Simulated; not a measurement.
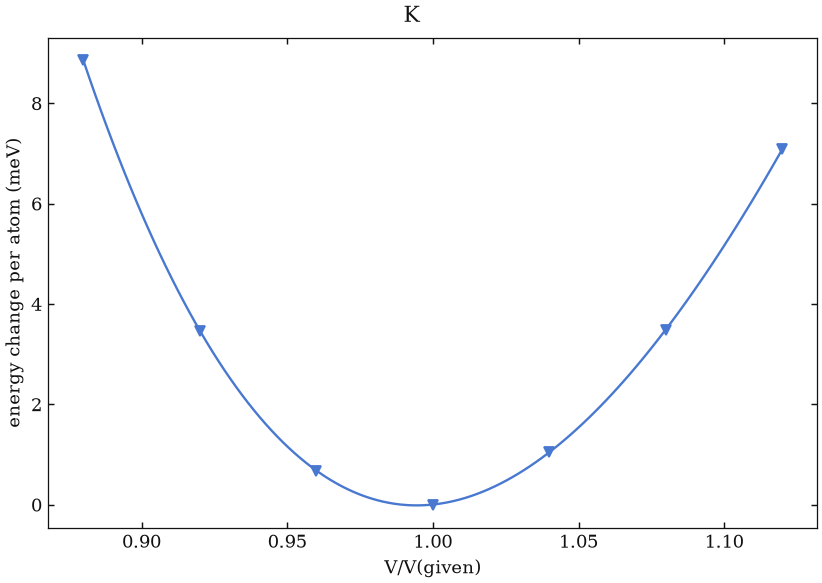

Plotted: energy change per atom against V/V(given) for K, space group Pm-3m (No. 221).

Cell as given: a = 4.409 Å, b = 4.409 Å, c = 4.409 Å, α = 90.00°, β = 90.00°, γ = 90.00°; 1 atom.

How it was computed, with an electronic-structure code: plane-wave DFT, scalar-relativistic PAW made under PBE with cores redone for the functional, no dispersion; the given relaxed cell is scaled uniformly, energy at zero smearing counts from the unscaled cell, pressure at the given Fermi-Dirac smearing is positive in compression. Level: BLYP, no spin polarisation.

```
       setting   value
   wave cutoff  420 eV
smearing width  0.1 eV
        k mesh   8×8×8
```

V(given) is 85.71 Å³/atom.

> Give the fitted equation-of-state parameters.

A third-order Birch–Murnaghan fit gives V0 = 85.23 Å³/atom, B0 = 2.05 GPa and B′ = 4.1.

Cost: 7 timed runs behind this (BLYP equation of state) took 0.84 to 1.3 s of wall time each (median 0.87 s), on 2 threads of Arm Neoverse V1. The hosts were shared with other jobs. The program was a development build.
